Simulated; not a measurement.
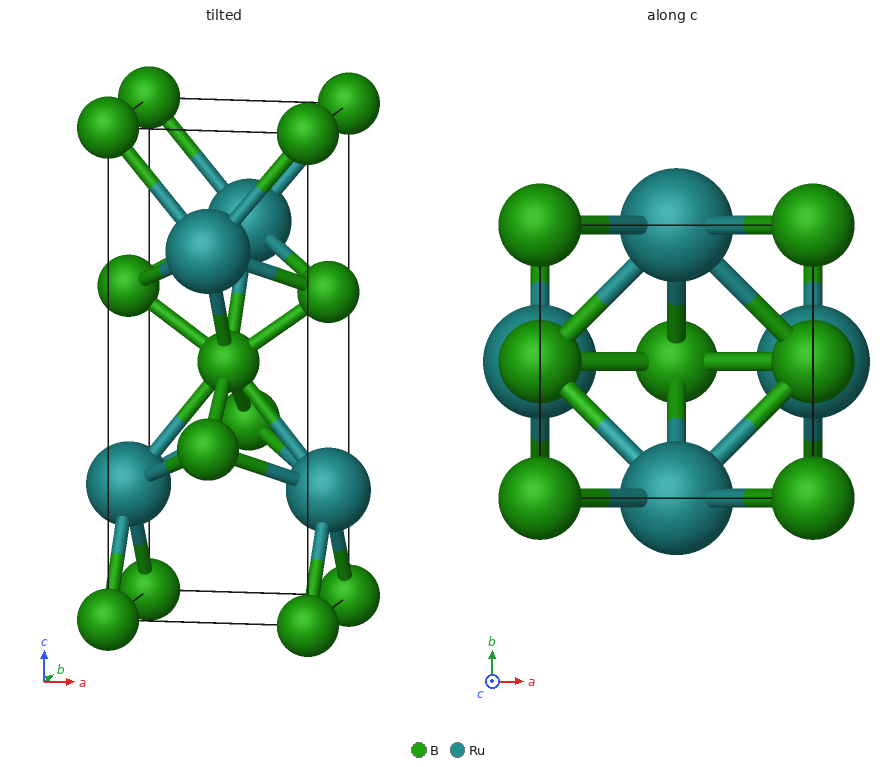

Crystal structure, ball-and-stick style, seen slightly off an axis and along the c axis. The edges of the conventional unit cell are marked. Cell: a = 2.87 Å, b = 2.87 Å, c = 7.02 Å, α = 90.00°, β = 90.00°, γ = 90.00°.

Provenance: a random cell made by a generator, so it need not be a real form of the compound. Earlier steps of the study, as a rule a relaxation of our own, may have changed the cell and positions, so they can lie some per cent off the listed ones. The program was used for an electronic-structure calculation on it.

> Caption:

The stoichiometry is B$_{2}$Ru. The lattice is primitive tetragonal and the space group P-4m2 (No. 115). In the cell are 4 B, 2 Ru, which makes 2 formula units. Neighbours within bonding distance: B 4 to 8 (mean 6.0) and Ru 8. Some metal-metal contacts may not be counted.

Setup: DFT PBE, scalar-relativistic, plane waves, PAW; wavefunction cutoff 420 eV, k-points on a 14×14×6 grid, Gaussian smearing of 0.1 eV, no spin polarisation.

> How large a gap does the method give, if there is one?

No gap: in this calculation bands cross the Fermi level.

> What are the atomic charges by Bader's partition?

B -0.10 to +0.09 e; Ru +0.08 e.

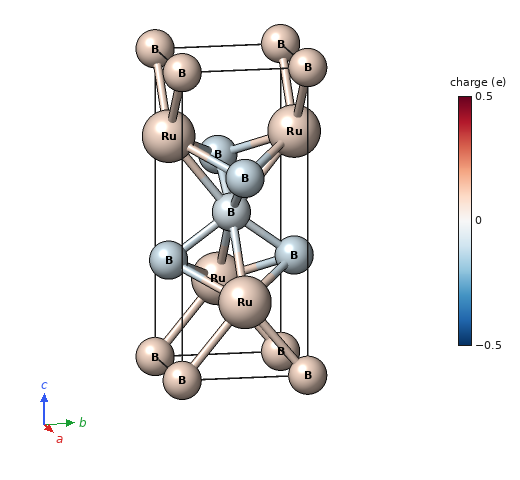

The atoms coloured by those charges. The run's cell of 6 atoms is drawn.

> Does the calculation find this structure at rest?

Yes. All forces vanish to within 0.01 eV/Å. The pressure is 0.0 GPa, close to zero.

The PBE single point behind this (6 atoms in its input) took 4 min (wall time) on one thread of Intel Xeon at 2.5 GHz (Skylake/Cascade Lake), with a peak memory of 0.58 GiB. Launch command: `dft run input.yaml --threads 1 --pin off --max-ram 2560MiB --backend cpu --events-out ev --progress --plain --runs-dir out`. The host was shared with other jobs. The program was a development build.
